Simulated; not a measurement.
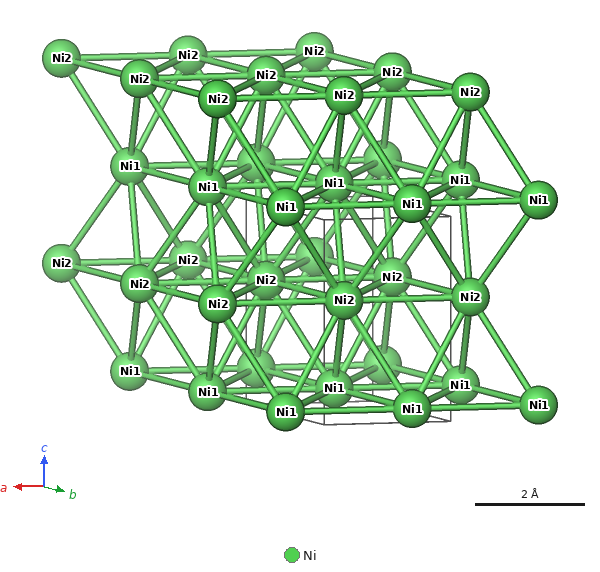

Figure 1. The input geometry of the first run (ball-and-stick view of the cell of the calculation, repeated 3 × 3 × 2, seen at an oblique angle; atoms are numbered from 1 in the order of the input).

# Two runs on Ni

System: Ni (P6₃/mmc, 2 atoms in the cell).
Method of the first run: DFT, PBEsol, plane waves (420 eV) with PAW, scalar-relativistic, spin-polarised.

Text and figures count atoms from 1; the logs count them from 0 in places.

### Input file, the first run
```yaml
crystal:
  lattice:
    - [2.3455097836, 0.0, 0.0]
    - [-1.1727548918, 2.0312710574, 0.0]
    - [0.0, 0.0, 3.8467959639]
  atoms:
    - { symbol: Ni, position: [0.3333333333, 0.6666666667, 0.25], spin: 0.671 }
    - { symbol: Ni, position: [0.6666666667, 0.3333333333, 0.75], spin: 0.671 }
hamiltonian:
  xc: pbesol
  pseudopotentials:
    kind: paw
    paw:
      Ni: "pseudopotentials/Ni.paw"
basis:
  ecutwfc: 420
  fft_grid_basis: typed
kpoints:
  mp_grid: { grid: [17, 17, 9], shift: [0, 0, 0] }
magnetization:
  spin_polarized: true
scf:
  occupations: { method: fermi_dirac, width: 0.05 }
  lower_state_search: "off"
output:
  stress: true
```

Hardware: 2 threads of an x86-64 CPU, shared host.

### Output, shortened to warnings, some set-up lines, iterations and results (the first run)
```
Warning: [file] the record states the generating functional pbe (its physics header spells it `PBE`), which answers neither for hamiltonian.xc's functional nor for the pbesol family's — results may be inconsistent (PPs are generated against a specific XC)
Basis set: ecut = 420 eV, 373 PW (Γ)
Symmetry: 24 space group operations
k-points: 165 of 2601
Initial density: superposition of atomic densities (chi_scale 0.1, normalization cell)
[...]
SCF iter   1: F=—  HF=-11609.628715 eV  |F-HF|=—  |Δ(HF+E_count)|=         —  Δρ=2.61e-2 (↑9.20e-3 ↓2.61e-2)  dr2=1.15e-1  dr2_m=2.10e-2  M=1.199 μB ∫|m|=1.236 μB  β_m=0.30  …
SCF iter   2: F=—  HF=-11609.602870 eV  |F-HF|=—  |Δ(HF+E_count)|=   2.58e-2  Δρ=1.05e-2 (↑1.05e-2 ↓9.44e-3)  dr2=9.94e-3  dr2_m=1.06e-2  M=1.176 μB ∫|m|=1.233 μB  β_m=0.30  …
SCF iter   3: F=—  HF=-11609.613507 eV  |F-HF|=—  |Δ(HF+E_count)|=   1.06e-2  Δρ=9.28e-3 (↑9.28e-3 ↓5.94e-3)  dr2=4.78e-3  dr2_m=6.66e-3  M=1.172 μB ∫|m|=1.243 μB  β_m=1.00  …
SCF iter   4: F=—  HF=-11609.629572 eV  |F-HF|=—  |Δ(HF+E_count)|=   1.61e-2  Δρ=3.63e-3 (↑3.63e-3 ↓6.97e-4)  dr2=1.69e-3  dr2_m=4.47e-4  M=1.160 μB ∫|m|=1.265 μB  β_m=1.00  …
SCF iter   5: F=—  HF=-11609.631409 eV  |F-HF|=—  |Δ(HF+E_count)|=   1.84e-3  Δρ=2.42e-3 (↑2.42e-3 ↓6.43e-4)  dr2=9.15e-4  dr2_m=1.46e-4  M=1.162 μB ∫|m|=1.277 μB  β_m=1.00  …
[... 6 lines ...]
SCF iter  12: F=—  HF=-11609.634564 eV  |F-HF|=—  |Δ(HF+E_count)|=   1.59e-4  Δρ=4.48e-4 (↑4.48e-4 ↓3.07e-4)  dr2=1.93e-6  dr2_m=2.39e-5  M=1.185 μB ∫|m|=1.309 μB  β_m=0.82  …
SCF iter  13: F=—  HF=-11609.634595 eV  |F-HF|=—  |Δ(HF+E_count)|=   3.15e-5  Δρ=6.49e-4 (↑4.26e-4 ↓6.49e-4)  dr2=1.09e-4  dr2_m=2.28e-6  M=1.189 μB ∫|m|=1.314 μB  β_m=0.54  …
SCF iter  14: F=-11609.634570 eV  HF=-11609.634570 eV  |F-HF|=1.33e-8  |Δ(HF+E_count)|=   2.57e-5  Δρ=1.13e-5 (↑9.34e-6 ↓1.13e-5)  dr2=5.17e-9  dr2_m=1.41e-8  M=1.188 μB …
SCF iter  15: F=-11609.634570 eV  HF=-11609.634570 eV  |F-HF|=1.65e-9  |Δ(HF+E_count)|=   1.58e-8  Δρ=4.46e-6 (↑2.67e-6 ↓4.46e-6)  dr2=4.91e-10  dr2_m=1.74e-9  M=1.188 μB …
SCF 1 converged in 15 iterations: F = -11609.634570 eV  dr2 = 4.91e-10
SCF converged after 15 iterations
Magnetization: 1.1884 μB (18.5942 up, 17.4058 down)
Absolute magnetization: 1.3154 μB (∫|ρ↑−ρ↓|, with the PAW one-centre terms)
Spin contamination: 0.0079 ħ² per cell (⟨S²⟩ above its minimum at these occupations)
Per-site moments (μB) at R_I (Å): [(0.6223494899070633, 0.9675227857296317), (0.6223494899070632, 0.9675227857296317)]
Free energy (F): -11609.634570 eV
Harris-Foulkes:  -11609.634570 eV  (|F-HF|=1.65e-9)
Internal energy: -11609.604760 eV  (E = F + TS)
E sigma→0 (E₀):  -11609.619665 eV
Entropy (-TS):   -0.029810 eV (-14.905 meV/atom)
Fermi energy:    22.300027 eV
--- Per-component energies (eV) ---
  E_band       = -432.853134
  E_kinetic    = 572.792982
  E_local      = -6297.792043  (includes V_loc(G=0)·N_el)
  E_nonlocal   = 1270.654109
  E_hartree    = 2642.908647
  E_xc         = -172.711397
  E_vxc        = -223.649262  (∫ρ·V_xc dr)
  E_paw        = -3186.718024  (= ΣΔE_a)
  E_vpaw       = -1040.675294  (= ΣTr[D̂ρ^β])
  E_aug_tail   = 0.000891  (compensation charges beyond the density's cutoff)
  E_ewald      = -6439.134502
  E_core_change = 0.394578  (= ΣΔE_core)
  E_smearing   = -0.029810  (= −TS)
  E_closure    = -0.000000  (closes the sum)
  Σ components = -11609.634570   (vs F -11609.634570, Δ=0.00e0)
--- Stress (GPa, compression-positive) ---
       39.795044      -0.000000       0.000000
        0.000000      39.795044       0.000000
        0.000000       0.000000      39.889812
  P = ⅓ Tr σ = 39.8266 GPa (398.266 kbar)
```

The input of the second run differs as follows (lines with − go, lines with + come):
```diff
-    - [2.3455097836, 0.0, 0.0]
-    - [-1.1727548918, 2.0312710574, 0.0]
-    - [0.0, 0.0, 3.8467959639]
+    - [2.5112171959, 0.0, 0.0]
+    - [-1.2556085979, 2.1747778861, 0.0]
+    - [0.0, 0.0, 4.1185674181]
```

What does this change do to the results?

With the same functional and potentials, the second run lies 97.6 meV per atom lower. The net moment of the cell goes from 1.19 to 1.32 μB. The pressure goes from 39.83 to −14.50 GPa. The volume per atom goes from 9.16 to 11.25 Å³. The SCF takes 13 iterations against 15. The plane waves at Γ go from 373 to 427.

### Output, shortened to warnings, some set-up lines, iterations and results (the second run)
```
Warning: [file] the record states the generating functional pbe (its physics header spells it `PBE`), which answers neither for hamiltonian.xc's functional nor for the pbesol family's — results may be inconsistent (PPs are generated against a specific XC)
Basis set: ecut = 420 eV, 427 PW (Γ)
Symmetry: 24 space group operations
k-points: 165 of 2601
Initial density: superposition of atomic densities (chi_scale 0.1, normalization cell)
[...]
SCF iter   1: F=—  HF=-11609.789156 eV  |F-HF|=—  |Δ(HF+E_count)|=         —  Δρ=2.17e-2 (↑2.17e-2 ↓8.95e-3)  dr2=3.47e-2  dr2_m=3.96e-2  M=1.268 μB ∫|m|=1.321 μB  β_m=1.00  …
SCF iter   2: F=—  HF=-11609.800791 eV  |F-HF|=—  |Δ(HF+E_count)|=   1.16e-2  Δρ=1.12e-2 (↑1.12e-2 ↓4.08e-3)  dr2=2.26e-2  dr2_m=4.36e-3  M=1.268 μB ∫|m|=1.385 μB  β_m=1.00  …
SCF iter   3: F=—  HF=-11609.806124 eV  |F-HF|=—  |Δ(HF+E_count)|=   5.33e-3  Δρ=3.30e-3 (↑2.03e-3 ↓3.30e-3)  dr2=8.71e-4  dr2_m=7.12e-4  M=1.275 μB ∫|m|=1.413 μB  β_m=1.00  …
SCF iter   4: F=—  HF=-11609.816158 eV  |F-HF|=—  |Δ(HF+E_count)|=   1.00e-2  Δρ=2.20e-3 (↑1.26e-3 ↓2.20e-3)  dr2=1.66e-4  dr2_m=5.32e-4  M=1.288 μB ∫|m|=1.434 μB  β_m=1.00  …
SCF iter   5: F=—  HF=-11609.821607 eV  |F-HF|=—  |Δ(HF+E_count)|=   5.45e-3  Δρ=1.43e-3 (↑9.33e-4 ↓1.43e-3)  dr2=6.58e-5  dr2_m=2.72e-4  M=1.297 μB ∫|m|=1.449 μB  β_m=1.00  …
SCF iter   6: F=—  HF=-11609.824702 eV  |F-HF|=—  |Δ(HF+E_count)|=   3.10e-3  Δρ=9.40e-4 (↑9.40e-4 ↓7.36e-4)  dr2=1.21e-5  dr2_m=1.39e-4  M=1.303 μB ∫|m|=1.460 μB  β_m=1.00  …
SCF iter   7: F=—  HF=-11609.826608 eV  |F-HF|=—  |Δ(HF+E_count)|=   1.91e-3  Δρ=7.47e-4 (↑5.09e-4 ↓7.47e-4)  dr2=8.84e-6  dr2_m=8.07e-5  M=1.308 μB ∫|m|=1.469 μB  β_m=0.30  …
SCF iter   8: F=—  HF=-11609.828078 eV  |F-HF|=—  |Δ(HF+E_count)|=   1.47e-3  Δρ=8.99e-4 (↑8.34e-4 ↓8.99e-4)  dr2=1.18e-6  dr2_m=1.54e-4  M=1.312 μB ∫|m|=1.474 μB  β_m=0.60  …
SCF iter   9: F=—  HF=-11609.829730 eV  |F-HF|=—  |Δ(HF+E_count)|=   1.65e-3  Δρ=1.37e-3 (↑2.69e-4 ↓1.37e-3)  dr2=1.58e-4  dr2_m=1.35e-4  M=1.323 μB ∫|m|=1.495 μB  β_m=0.78  …
SCF iter  10: F=—  HF=-11609.829924 eV  |F-HF|=—  |Δ(HF+E_count)|=   1.93e-4  Δρ=1.55e-3 (↑1.55e-3 ↓1.32e-3)  dr2=1.01e-3  dr2_m=2.93e-6  M=1.322 μB ∫|m|=1.496 μB  β_m=0.57  …
SCF iter  11: F=—  HF=-11609.829719 eV  |F-HF|=—  |Δ(HF+E_count)|=   2.04e-4  Δρ=3.59e-4 (↑9.45e-5 ↓3.59e-4)  dr2=8.92e-6  dr2_m=1.04e-5  M=1.324 μB ∫|m|=1.498 μB  β_m=0.66  …
SCF iter  12: F=—  HF=-11609.829719 eV  |F-HF|=—  |Δ(HF+E_count)|=   2.29e-8  Δρ=4.48e-5 (↑1.55e-5 ↓4.48e-5)  dr2=1.04e-7  dr2_m=1.84e-7  M=1.324 μB ∫|m|=1.499 μB  β_m=0.64  …
SCF iter  13: F=-11609.829719 eV  HF=-11609.829719 eV  |F-HF|=2.19e-9  |Δ(HF+E_count)|=   2.23e-8  Δρ=3.92e-6 (↑3.61e-6 ↓3.92e-6)  dr2=9.30e-11  dr2_m=2.73e-9  M=1.324 μB …
SCF 1 converged in 13 iterations: F = -11609.829719 eV  dr2 = 9.30e-11
SCF converged after 13 iterations
Magnetization: 1.3242 μB (18.6621 up, 17.3379 down)
Absolute magnetization: 1.5008 μB (∫|ρ↑−ρ↓|, with the PAW one-centre terms)
Spin contamination: 0.0137 ħ² per cell (⟨S²⟩ above its minimum at these occupations)
Per-site moments (μB) at R_I (Å): [(0.6997470224248176, 1.0358770933159607), (0.6997470224248173, 1.0358770933159607)]
Free energy (F): -11609.829719 eV
Harris-Foulkes:  -11609.829719 eV  (|F-HF|=2.19e-9)
Internal energy: -11609.793942 eV  (E = F + TS)
E sigma→0 (E₀):  -11609.811830 eV
Entropy (-TS):   -0.035777 eV (-17.889 meV/atom)
Fermi energy:    17.287336 eV
--- Per-component energies (eV) ---
  E_band       = -595.921595
  E_kinetic    = 563.206010
  E_local      = -6981.140562  (includes V_loc(G=0)·N_el)
  E_nonlocal   = 1273.485523
  E_hartree    = 2906.434007
  E_xc         = -168.030167
  E_vxc        = -217.424591  (∫ρ·V_xc dr)
  E_paw        = -3189.908199  (= ΣΔE_a)
  E_vpaw       = -1046.916715  (= ΣTr[D̂ρ^β])
  E_aug_tail   = 0.000912  (compensation charges beyond the density's cutoff)
  E_ewald      = -6014.236044
  E_core_change = 0.394578  (= ΣΔE_core)
  E_smearing   = -0.035777  (= −TS)
  E_closure    = -0.000000  (closes the sum)
  Σ components = -11609.829719   (vs F -11609.829719, Δ=0.00e0)
--- Stress (GPa, compression-positive) ---
      -14.535939       0.000000       0.000000
        0.000000     -14.535939       0.000000
        0.000000       0.000000     -14.431011
  P = ⅓ Tr σ = -14.5010 GPa (-145.010 kbar)
```

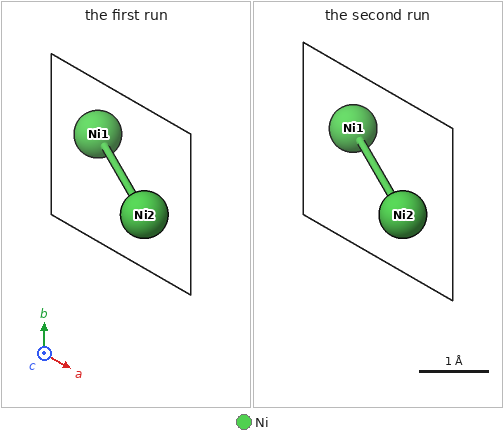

Figure 2. The two input geometries at one scale (ball-and-stick view of the cell of the calculation, along the c axis). The atoms keep their places relative to the cell (all moves are under 0.005 Å). Cell: a = b 2.346 → 2.511 Å (+7.1 %), c 3.847 → 4.119 Å (+7.1 %). Volume +22.7 %. Among the contacts that change: Ni1–Ni2 2.352 → 2.518 Å, Ni1–Ni1 2.346 → 2.511 Å.

### The two runs side by side

```csv
quantity,the first run,the second run
outcome,converged,converged
free energy per atom (eV),−5804.8173,−5804.9149
"energy per atom, smearing taken to zero (eV)",−5804.8098,−5804.9059
net moment of the cell (μB),1.19,1.32
absolute moment of the cell (μB),1.32,1.50
pressure (GPa),39.83,−14.50
volume per atom (Å³),9.16,11.25
SCF iterations,15,13
irreducible k-points,165,165
plane waves at Γ,373,427
wall time (shared host),12 s,8.7 s
```

For both runs: Warnings: the PAW datasets were made with another functional. For the first run: The cell is under a pressure of 40 GPa at this level, so it is not at its volume of zero pressure. For the second run: The cell is under a tension of 14.5 GPa at this level, so it is not at its volume of zero pressure.
